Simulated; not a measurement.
H22CO12: several calculations on one system

Part 1: Relaxation

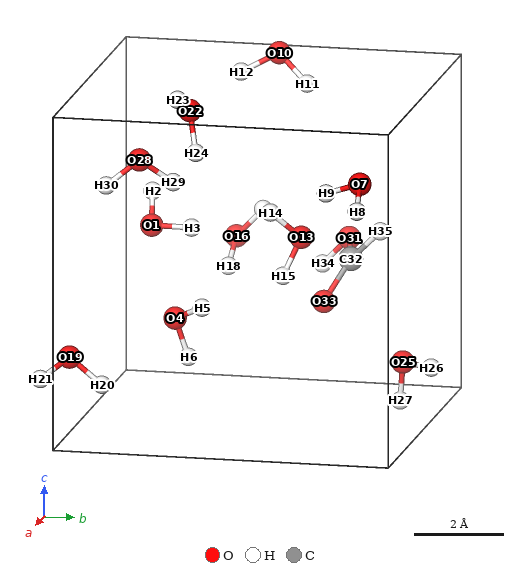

An amorphous cell of composition H$_{22}$CO$_{12}$, before the relaxation. The picture is a ball-and-stick view of the cell of the calculation, seen slightly off an axis.

The cell holds 10 H2O + 1 HCOOH. The run prepares the start of a later molecular dynamics calculation, from a guessed geometry.

Computed with an electronic-structure code, DFT PBEsol, scalar-relativistic, plane waves, PAW.

Input
```yaml
accuracy: low
crystal:
  lattice:
    - [7.785443, 0.0, 0.0]
    - [0.0, 7.785443, 0.0]
    - [0.0, 0.0, 7.785443]
  atoms:
    - { symbol: O, position: [0.3818401, 0.1598581, 0.5354676] }
    - { symbol: H, position: [0.2878813, 0.1416771, 0.6149556] }
    - { symbol: H, position: [0.4012532, 0.2826782, 0.5394027] }
    - { symbol: O, position: [0.5708541, 0.2708237, 0.3080972] }
    - { symbol: H, position: [0.6342547, 0.364535, 0.3598245] }
    - { symbol: H, position: [0.5551614, 0.3066712, 0.1900046] }
    - { symbol: O, position: [0.8666954, 0.8859926, 0.8138792] }
    - { symbol: H, position: [0.9774132, 0.9011982, 0.7592211] }
    - { symbol: H, position: [0.8267023, 0.7763243, 0.7708611] }
    - { symbol: O, position: [0.2198282, 0.5048825, 1.0322659] }
    - { symbol: H, position: [0.2510039, 0.5945858, 0.9519008] }
    - { symbol: H, position: [0.2668861, 0.4014392, 0.9816479] }
    - { symbol: O, position: [0.4432357, 0.618999, 0.5381615] }
    - { symbol: H, position: [0.4902042, 0.5374771, 0.6195573] }
    - { symbol: H, position: [0.4728818, 0.5712098, 0.427191] }
    - { symbol: O, position: [0.0176078, 0.3330242, 0.424491] }
    - { symbol: H, position: [0.0372077, 0.4169204, 0.5142374] }
    - { symbol: H, position: [0.1241244, 0.3322633, 0.3602198] }
    - { symbol: O, position: [0.8694293, 0.0209523, 0.2500612] }
    - { symbol: H, position: [0.8552315, 0.1139974, 0.168709] }
    - { symbol: H, position: [0.9638814, -0.0454216, 0.203688] }
    - { symbol: O, position: [0.832689, 0.3721456, 0.9997045] }
    - { symbol: H, position: [0.9418295, 0.3589642, 1.0579432] }
    - { symbol: H, position: [0.8642119, 0.3963169, 0.8818096] }
    - { symbol: O, position: [0.3593178, 0.903889, 0.1585569] }
    - { symbol: H, position: [0.4325795, 1.0042488, 0.1647038] }
    - { symbol: H, position: [0.3362832, 0.8908412, 0.036999] }
    - { symbol: O, position: [0.6356526, 0.178445, 0.7936639] }
    - { symbol: H, position: [0.5912386, 0.2692432, 0.7211364] }
    - { symbol: H, position: [0.6514179, 0.0827154, 0.7157893] }
    - { symbol: O, position: [0.000227, 0.6657574, 0.4327607] }
    - { symbol: C, position: [0.167433, 0.7068715, 0.4117519] }
    - { symbol: O, position: [0.2614763, 0.6468046, 0.3031268] }
    - { symbol: H, position: [-0.0259933, 0.5802923, 0.3441028] }
    - { symbol: H, position: [0.2045102, 0.8027086, 0.5080088] }
basis:
  ecutwfc: 420.0
kpoints:
  mp_grid: { grid: [1, 1, 1] }
hamiltonian:
  xc: pbesol
scf:
  occupations: { method: fermi_dirac, width: 0.02 }
  lower_state_search: "off"
relax:
  f_tol: 0.3
  max_steps: 15
  adjacent_minimum: "off"
```

Launched with:
```bash
dft run input.yaml --threads 1 --pin off --max-ram 3072MiB --backend cpu --events-out ev --progress --plain --runs-dir out
```

### What does the optimiser find from here?

After 14 geometry steps the energy has fallen by 171 meV per atom. The largest force component left free by the constraints goes from 1.5 to 0.22 eV/Å. The atom that moves furthest is O25 (1.60 Å roughly along [0 3 −1]). Largest moves by element: O 1.60 Å, H 1.39 Å, C 0.25 Å. The cell doesn't change. Near-neighbour distances that change, for instance: O16–H18 0.969 → 1.028 Å, O31–H34 0.980 → 1.037 Å, O19–H20 0.969 → 1.015 Å, O22–H24 0.969 → 1.009 Å. Bond angles that change, for instance: H23–O22–H24 104.0° → 108.7°, C32–O31–H34 106.0° → 110.2°, H20–O19–H21 104.0° → 106.9°. The run took 32 s on 1 thread of Intel(R) Xeon(R) Platinum 8488C (Sapphire Rapids) (shared host), peak memory 0.52 GiB.

Final geometry:

```
CELL_PARAMETERS angstrom
7.78544 0.00000 0.00000
0.00000 7.78544 0.00000
0.00000 0.00000 7.78544
ATOMIC_POSITIONS crystal
O 0.37542 0.19382 0.57300
H 0.31896 0.29314 0.62400
H 0.42900 0.23902 0.46671
O 0.59108 0.28037 0.31017
H 0.69150 0.26063 0.38403
H 0.64496 0.33068 0.20597
O 0.80534 0.85307 0.71707
H 0.88615 0.82982 0.62286
H 0.71169 0.77007 0.69713
O 0.15207 0.38981 0.99202
H 0.19463 0.48129 0.06644
H 0.21832 0.28735 0.03035
O 0.54523 0.59558 0.61439
H 0.60474 0.48531 0.61200
H 0.49147 0.60317 0.50069
O 0.93881 0.37265 0.45048
H 0.97166 0.33283 0.56473
H 0.96902 0.27292 0.36942
O 0.95695 0.11281 0.24593
H 0.89335 0.17265 0.14907
H 0.06661 0.07277 0.19862
O 0.80450 0.32230 0.03056
H 0.92047 0.36947 0.00398
H 0.75334 0.27408 0.92174
O 0.33371 0.10338 0.11633
H 0.43051 0.14528 0.18788
H 0.39076 0.03261 0.03009
O 0.67543 0.17392 0.75514
H 0.56013 0.17223 0.69924
H 0.72514 0.05628 0.73827
O 0.02641 0.69456 0.44435
C 0.18521 0.72645 0.39401
O 0.28090 0.62270 0.32533
H 0.99861 0.56522 0.42944
H 0.22439 0.86110 0.42243
```

The end point in the same view:

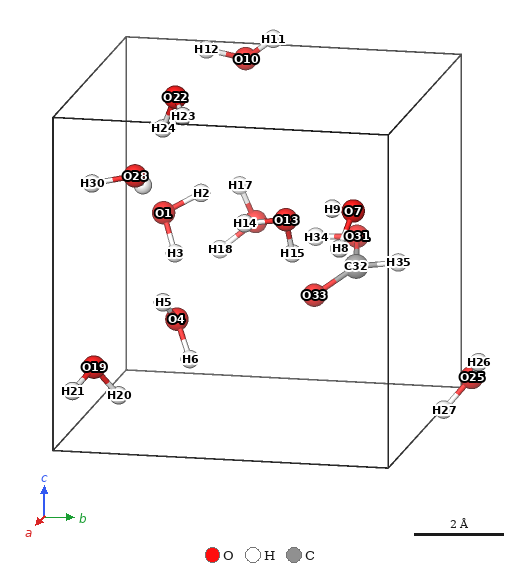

Limits of the set-up: the program's low-accuracy preset was used; the periodic images lie only 7.8 Å apart, so the values are limited by the cell's size.

Part 2: Dynamics

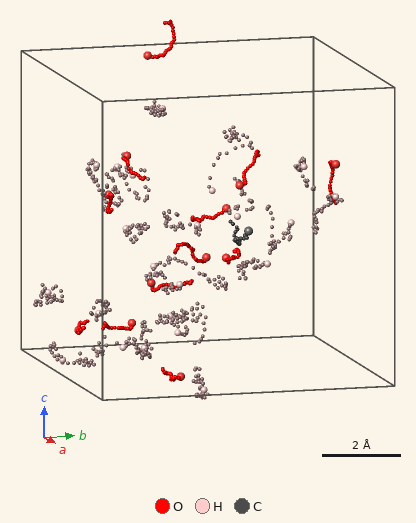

First-principles dynamics of a periodic cell with 10 H2O + 1 HCOOH at 0.796 g/cm³, 150 fs long. Dots mark each atom's position at evenly spaced times, in the colour of its element; spheres stand at the starting positions. Seen slightly off an axis in the simulation cell.

Method: DFT PBEsol, scalar-relativistic, plane waves, PAW. Run with plane-wave cutoff 420 eV; k-point mesh 1 × 1 × 1; Fermi-Dirac smearing 0.02 eV; low-accuracy preset; Langevin thermostat (NVT); set temperature 700 K; time step 0.5 fs; friction 0.02 per fs.

What do the traces tell about the motion?

Root-mean-square distances from the starting positions over the second half, with the common drift of all atoms taken out: H 0.96 Å, O 0.83 Å, C 0.41 Å. The heavy atoms stay within a fraction of a molecule's size of their starting places; so short a run doesn't tell a liquid from a solid.

Limits of the set-up: the program's low-accuracy preset was used; the periodic images lie only 7.8 Å apart, so the values are limited by the cell's size.

Cost: 8.1 min on 1 thread of Intel(R) Xeon(R) Platinum 8488C (Sapphire Rapids), on a shared host, peak memory 0.54 GiB.

Part 3: Dynamics

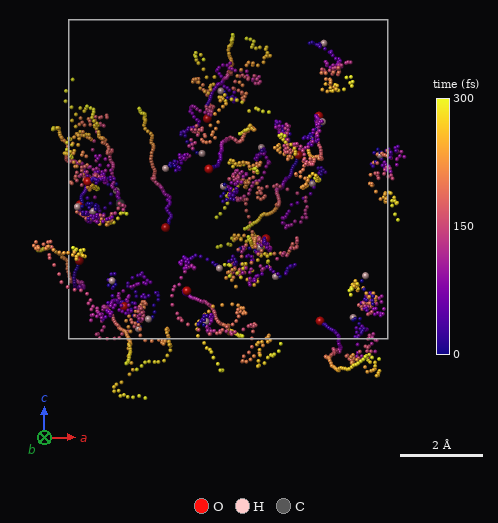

A Born-Oppenheimer molecular dynamics run of a periodic cell with 10 H2O + 1 HCOOH at 0.796 g/cm³, 300 fs long. It starts from the last geometry of an earlier run, with fresh velocities. Dots mark each atom's position at evenly spaced times, coloured by time; spheres stand at the starting positions. Seen along the b axis in the simulation cell.

Method: DFT PBEsol, scalar-relativistic, plane waves, PAW. Run with plane-wave cutoff 420 eV; k-point mesh 1 × 1 × 1; Fermi-Dirac smearing 0.02 eV; low-accuracy preset; Nosé-Hoover thermostat (NVT); set temperature 700 K; time step 0.75 fs; thermostat time 100.0 fs.

How do the atoms move?

In the second half of the run the atoms are, in the root-mean-square, this far from where they began (common drift taken out): C 1.75 Å, H 1.49 Å, O 1.40 Å. The molecules turn and drift from their places.

Limits of the set-up: the program's low-accuracy preset was used; the periodic images lie only 7.8 Å apart, so the values are limited by the cell's size.

The run took 11 min on 1 thread of Intel(R) Xeon(R) Platinum 8488C (Sapphire Rapids), with other jobs on the host, peak memory 0.55 GiB.
